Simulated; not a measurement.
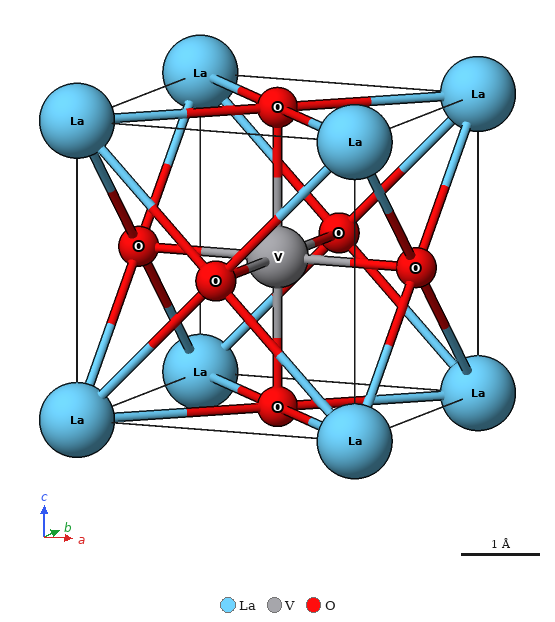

Fig. 1: The structure (ball-and-stick view of the cell of the calculation, seen slightly off an axis).

## LaVO3: single-point calculation (part 1 of 2)

System: LaVO3 (Pm-3m, 5 atoms in the cell).
Method: DFT PBE+U, scalar-relativistic, plane waves, PAW, Ueff = 6 eV on V atom 2 d, spin-polarised.

The structure was built on a prototype by a generator; it need not be a known phase. It belongs to a series of runs on one base structure; here: ferromagnetic start, free, natural orbitals of the symmetric run filled by rank. Figures and captions count atoms from 1; the log counts them from 0 in places.

**What the program printed**
```
Warning: crystal.symmetry: narrowed to the stabiliser of the occupation matrices — unitary ops 48 → 16; lowered by the specified shell (site 1, l: d); largest admitted image defect 4.4e-16, smallest excluded 9.5e-1 — at a splitting's scale: the group the occupation matrices' own texture admits
La: projections on atomic orbitals take those of the free atom [Kr 4d10] 4f0 5s2 5p6 5d1 6s2, of charge +0.00 (hamiltonian.pseudopotentials.projection_atoms); the dataset's partial waves leave at most 1.9e-5 of an orbital's norm unspanned inside its sphere
V: projections on atomic orbitals take those of the free atom [Ne] 3s2 3p6 3d3 4s2, of charge +0.00 (hamiltonian.pseudopotentials.projection_atoms); the dataset's partial waves leave at most 5.8e-7 of an orbital's norm unspanned inside its sphere
O: projections on atomic orbitals take those of the free atom [He] 2s2 2p4, of charge +0.00 (hamiltonian.pseudopotentials.projection_atoms); the dataset's partial waves leave at most 1.9e-8 of an orbital's norm unspanned inside its sphere
Engine: dft, aarch64-unknown-linux-gnu
Pseudopotentials: kind: paw
Pseudopotential: La, paw, valence charge 11, recommended cutoff 420 eV (normal), La.paw
Pseudopotential: V, paw, valence charge 13, recommended cutoff 420 eV (normal), V.paw
Pseudopotential: O, paw, valence charge 6, recommended cutoff 420 eV (normal), O.paw
Functional definition: PBE
  parameter kappa = 0.804
  parameter beta = 0.06672455060314922
  exchange = pbe_x(kappa = kappa, mu = beta*pi^2/3)
  correlation = pbe_c(beta = beta)
Crystal: 5 atoms, lattice volume = 59.776 Å³
Basis set: ecut = 420 eV, 1189 PW (Γ), exchange–correlation on 54×54×54 points (8 copies of the dense FFT grid, shifted against one another)
Bands: 27, of which v1, the nominal top of the filled ones, is band 21 counted from 1 (20 counted from 0)
Symmetry: 16 space group operations
k-points: 18 of 125
Non-local potential: La, projectors of the file, l = 0: 3, l = 1: 2, l = 2: 2, l = 3: 3
Non-local potential: V, projectors of the file, l = 0: 3, l = 1: 2, l = 2: 3, l = 3: 1
Non-local potential: O, projectors of the file, l = 0: 2, l = 1: 2, l = 2: 1
PAW form: soft (Blöchl's): semilocal exchange-correlation on the pseudo side does not see the compensation charge
PAW one-centre angular grid: La, 590 points (default); XC on 64 Gauss nodes
PAW one-centre angular grid: V, 590 points (default); XC on 64 Gauss nodes
PAW one-centre angular grid: O, 110 points (default); XC on 64 Gauss nodes
Initial density: superposition of atomic densities (chi_scale 0.1, normalization cell, long waves kept (reshape's long-wave potential 0.00 eV rms))
Starting moments: Σ|m| = 2 μB on 1 of 5 sites
Initial wavefunctions: pseudopotential atomic-orbital guess
Functional: x = pbe(κ = 0.804, μ = 0.2195149727645171), c = pbe(β = 0.06672455060314922)
iter 1 solved again at ethr=2.05e-3 eV; its pass at ethr=3.10e-3 eV (dr2=8.61e-1 eV) is discarded
SCF iter   1: F=—  HF=-10866.618126 eV  |F-HF|=—  |Δ(HF+E_count)|=         —  Δρ=4.85e-2 (↑4.85e-2 ↓2.43e-2)  dr2=8.59e-1  dr2_m=3.57e-1  M=2.000 μB ∫|m|=2.084 μB  β_m=0.30  ethr=2.05e-3  ⟨swp⟩=1.0  Hψ=4682  notcnv=0
preconditioner: auto → Resta (q_TF=auto, 2.572 Å⁻¹)  ε∞=7.8  [insulator: Δε(μ)=1.571 eV  Ē_g=10.413 eV  σ=0.050 eV  W_gap=1.00  n_scr=18 (ndim 8)  ℏωp=27.2 eV  f_vac=0.000  D(μ)=0.00/eV (n_scr^D=0)  ε∞_Penn≈7.8]
spin=Collinear: Resta preconditioning applied to the charge; magnetization (m = ρ↑ − ρ↓) channel mixes plain (no charge-response kernel on spin).
SCF iter   2: F=—  HF=-10866.852183 eV  |F-HF|=—  |Δ(HF+E_count)|=   2.34e-1  Δρ=3.50e-2 (↑3.50e-2 ↓1.81e-2)  dr2=4.61e-1  dr2_m=1.89e-1  M=2.000 μB ∫|m|=2.081 μB  β_m=0.30  ethr=2.04e-3  ⟨swp⟩=2.0  Hψ=1184  notcnv=0
SCF iter   3: F=—  HF=-10866.989457 eV  |F-HF|=—  |Δ(HF+E_count)|=   1.37e-1  Δρ=1.38e-2 (↑1.31e-2 ↓1.38e-2)  dr2=1.85e-2  dr2_m=9.17e-2  M=2.000 μB ∫|m|=2.086 μB  β_m=1.00  ethr=1.10e-3  ⟨swp⟩=3.0  Hψ=2362  notcnv=0  defer=7
SCF iter   4: F=—  HF=-10867.110852 eV  |F-HF|=—  |Δ(HF+E_count)|=   1.21e-1  Δρ=3.04e-3 (↑2.26e-3 ↓3.04e-3)  dr2=6.35e-3  dr2_m=7.63e-4  M=2.000 μB ∫|m|=2.093 μB  β_m=0.30  ethr=4.39e-5  ⟨swp⟩=2.4  Hψ=2128  notcnv=0  defer=43
SCF iter   5: F=—  HF=-10867.140870 eV  |F-HF|=—  |Δ(HF+E_count)|=   3.00e-2  Δρ=1.51e-3 (↑7.77e-4 ↓1.51e-3)  dr2=9.66e-4  dr2_m=4.53e-4  M=2.000 μB ∫|m|=2.090 μB  β_m=0.30  ethr=1.51e-5  ⟨swp⟩=2.1  Hψ=1857  notcnv=0  defer=43
Mixer restart at iter 5: flushing history
spin-set hold released at iteration 5 (site moments contracting): the magnetisation degrees of freedom join the quasi-Newton model from the next iteration; the mixer history was flushed
SCF iter   6: F=—  HF=-10867.154240 eV  |F-HF|=—  |Δ(HF+E_count)|=   1.34e-2  Δρ=1.12e-3 (↑6.28e-4 ↓1.12e-3)  dr2=5.38e-4  dr2_m=2.76e-4  M=2.000 μB ∫|m|=2.088 μB  β_m=0.65  ethr=2.30e-6  ⟨swp⟩=2.0  Hψ=1603  notcnv=0  defer=43
SCF iter   7: F=—  HF=-10867.167855 eV  |F-HF|=—  |Δ(HF+E_count)|=   1.36e-2  Δρ=3.39e-4 (↑2.26e-4 ↓3.39e-4)  dr2=1.40e-4  dr2_m=1.10e-5  M=2.000 μB ∫|m|=2.082 μB  β_m=0.61  ethr=1.28e-6  ⟨swp⟩=2.7  Hψ=1775  notcnv=0  defer=43
SCF iter   8: F=—  HF=-10867.167844 eV  |F-HF|=—  |Δ(HF+E_count)|=   1.07e-5  Δρ=1.49e-4 (↑1.49e-4 ↓1.14e-4)  dr2=2.45e-5  dr2_m=5.06e-6  M=2.000 μB ∫|m|=2.082 μB  β_m=0.80  ethr=3.33e-7  ⟨swp⟩=2.0  Hψ=1419  notcnv=0  defer=43
SCF iter   9: F=—  HF=-10867.167866 eV  |F-HF|=—  |Δ(HF+E_count)|=   2.22e-5  Δρ=5.24e-5 (↑3.52e-5 ↓5.24e-5)  dr2=4.73e-6  dr2_m=3.38e-7  M=2.000 μB ∫|m|=2.081 μB  β_m=0.90  ethr=5.84e-8  ⟨swp⟩=2.4  Hψ=1590  notcnv=0  defer=43
SCF iter  10: F=—  HF=-10867.167868 eV  |F-HF|=—  |Δ(HF+E_count)|=   1.90e-6  Δρ=1.78e-5 (↑1.78e-5 ↓1.45e-5)  dr2=6.89e-7  dr2_m=3.52e-9  M=2.000 μB ∫|m|=2.081 μB  β_m=0.82  ethr=1.13e-8  ⟨swp⟩=2.2  Hψ=1559  notcnv=0  defer=43
SCF iter  11: F=—  HF=-10867.167868 eV  |F-HF|=—  |Δ(HF+E_count)|=   6.28e-8  Δρ=9.69e-6 (↑9.69e-6 ↓6.64e-6)  dr2=1.26e-7  dr2_m=4.60e-9  M=2.000 μB ∫|m|=2.081 μB  β_m=0.82  ethr=1.64e-9  ⟨swp⟩=2.4  Hψ=1525  notcnv=0  defer=43
Mixer restart at iter 11: flushing history
SCF iter  12: F=—  HF=-10867.167965 eV  |F-HF|=—  |Δ(HF+E_count)|=         —  Δρ=1.02e-5 (↑1.02e-5 ↓7.01e-6)  dr2=1.52e-7  dr2_m=4.39e-9  M=2.000 μB ∫|m|=2.081 μB  β_m=0.82  ethr=3.01e-10  ⟨swp⟩=1.9  Hψ=1170  notcnv=0  defer=43
SCF iter  13: F=—  HF=-10867.660285 eV  |F-HF|=—  |Δ(HF+E_count)|=   4.92e-1  Δρ=5.77e-3 (↑5.77e-3 ↓4.51e-3)  dr2=6.80e-2  dr2_m=2.59e-4  M=2.000 μB ∫|m|=2.096 μB  β_m=0.07  ethr=3.01e-10  ⟨swp⟩=6.4  Hψ=3849  notcnv=0  defer=43
SCF iter  14: F=—  HF=-10867.661865 eV  |F-HF|=—  |Δ(HF+E_count)|=   1.58e-3  Δρ=4.97e-3 (↑4.97e-3 ↓3.88e-3)  dr2=5.21e-2  dr2_m=1.91e-4  M=2.000 μB ∫|m|=2.097 μB  β_m=0.08  ethr=3.01e-10  ⟨swp⟩=4.5  Hψ=3098  notcnv=0  defer=43
SCF iter  15: F=—  HF=-10867.656864 eV  |F-HF|=—  |Δ(HF+E_count)|=   5.00e-3  Δρ=3.54e-3 (↑3.54e-3 ↓2.78e-3)  dr2=2.80e-2  dr2_m=9.95e-5  M=2.000 μB ∫|m|=2.096 μB  β_m=0.19  ethr=3.01e-10  ⟨swp⟩=4.9  Hψ=3239  notcnv=0  defer=43
SCF iter  16: F=—  HF=-10867.659946 eV  |F-HF|=—  |Δ(HF+E_count)|=   3.08e-3  Δρ=9.09e-4 (↑9.09e-4 ↓7.79e-4)  dr2=2.39e-3  dr2_m=2.65e-5  M=2.000 μB ∫|m|=2.098 μB  β_m=0.45  ethr=3.01e-10  ⟨swp⟩=5.4  Hψ=3719  notcnv=0  defer=42
SCF iter  17: F=—  HF=-10867.678090 eV  |F-HF|=—  |Δ(HF+E_count)|=   1.81e-2  Δρ=2.77e-4 (↑2.77e-4 ↓1.90e-4)  dr2=7.26e-5  dr2_m=6.80e-6  M=2.000 μB ∫|m|=2.103 μB  β_m=0.78  ethr=3.01e-10  ⟨swp⟩=5.1  Hψ=3455  notcnv=0  defer=42
SCF iter  18: F=—  HF=-10867.678914 eV  |F-HF|=—  |Δ(HF+E_count)|=   8.23e-4  Δρ=1.31e-4 (↑7.29e-5 ↓1.31e-4)  dr2=2.14e-5  dr2_m=8.39e-7  M=2.000 μB ∫|m|=2.105 μB  β_m=0.81  ethr=3.01e-10  ⟨swp⟩=4.1  Hψ=2803  notcnv=0  defer=42
SCF iter  19: F=—  HF=-10867.678912 eV  |F-HF|=—  |Δ(HF+E_count)|=   2.26e-6  Δρ=3.80e-5 (↑3.80e-5 ↓2.93e-5)  dr2=1.40e-6  dr2_m=1.41e-7  M=2.000 μB ∫|m|=2.105 μB  β_m=0.84  ethr=3.01e-10  ⟨swp⟩=3.3  Hψ=2174  notcnv=0  defer=42
SCF iter  20: F=—  HF=-10867.678912 eV  |F-HF|=—  |Δ(HF+E_count)|=   3.22e-8  Δρ=1.55e-5 (↑1.55e-5 ↓1.24e-5)  dr2=3.29e-7  dr2_m=2.00e-8  M=2.000 μB ∫|m|=2.105 μB  β_m=0.83  ethr=3.01e-10  ⟨swp⟩=2.9  Hψ=1845  notcnv=0  defer=42
SCF iter  21: F=-10867.678911 eV  HF=-10867.678912 eV  |F-HF|=4.20e-8  |Δ(HF+E_count)|=   8.77e-9  Δρ=7.62e-6 (↑7.62e-6 ↓5.53e-6)  dr2=7.13e-8  dr2_m=3.95e-9  M=2.000 μB ∫|m|=2.105 μB  ethr=2.38e-10  ⟨swp⟩=10.3  Hψ=6772  notcnv=0
SCF 1 converged in 21 iterations: F = -10867.678911 eV  dr2 = 7.13e-8
  greatest PAW one-centre occupation: 1.000 electrons in one spin orbital (limit 2), on the V atom at site 1 (counted from 0), in its partial waves of l = 0
SCF converged after 21 iterations
Magnetization: 2.0000 μB (22.0000 up, 20.0000 down)
Absolute magnetization: 2.1034 μB (∫|ρ↑−ρ↓|, with the PAW one-centre terms)
Spin contamination: 0.0075 ħ² per cell (⟨S²⟩ above its minimum at these occupations)
Per-site moments (μB) at R_I (Å): [(0.021091919027843083, 1.1404750334656275), (1.496828541618099, 0.8064376299375), (-0.007999728871813534, 0.8064376299375), (-0.007999728871813348, 0.8064376299375), (0.027920124479788866, 0.8064376299375)]
Free energy (F): -10867.678911 eV
Harris-Foulkes:  -10867.678912 eV  (|F-HF|=4.20e-8)
Internal energy: -10867.678911 eV  (E = F + TS)
E sigma→0 (E₀):  -10867.678911 eV
Fermi energy:    14.220628 eV
--- Per-component energies (eV) ---
  E_band       = -126.238964
  E_kinetic    = 1056.301353
  E_local      = -2360.163472  (includes V_loc(G=0)·N_el)
  E_nonlocal   = 195.096852
  E_hartree    = 976.229704
  E_xc         = -493.100464
  E_vxc        = -598.026009  (∫ρ·V_xc dr)
  E_hubbard    = 3.107335  (on-site DFT+U / exact-exchange correction)
  E_vhub       = -3.431875  (the Hubbard potential's part of the band-sum identity)
  E_paw        = -7004.322029  (= ΣΔE_a)
  E_vpaw       = -368.474559  (= ΣTr[D̂ρ^β])
  E_aug_tail   = 0.007757  (compensation charges beyond the density's cutoff)
  E_ewald      = -3240.835948
  E_smearing   = -0.000000  (= −TS)
  E_closure    = 0.000000  (closes the sum)
  Σ components = -10867.678911   (vs F -10867.678911, Δ=0.00e0)
--- Specified on-site occupations, and those of the state reported ---
  electrons in the specified blocks: 2.1000 specified, 3.2155 found
  site 1 (l=d) ↑: largest change of an orbital's occupation 0.2341; electrons 2.0000 specified, 2.5620 found; spectral distance 0.3271
  site 1 (l=d) ↓: largest change of an orbital's occupation 0.1962; electrons 0.1000 specified, 0.6536 found; spectral distance 0.2889
```

Timing: the run behind this (5 atoms in its input) needed 3.1 s of wall time on 4 threads of Arm Neoverse V2, with a peak memory of 0.45 GiB. Command: `dft run input.yaml --threads 4 --pin off --max-ram 6144MiB --backend cpu --events-out ev --progress --plain --runs-dir out`. The host was shared, and the program was a development build.
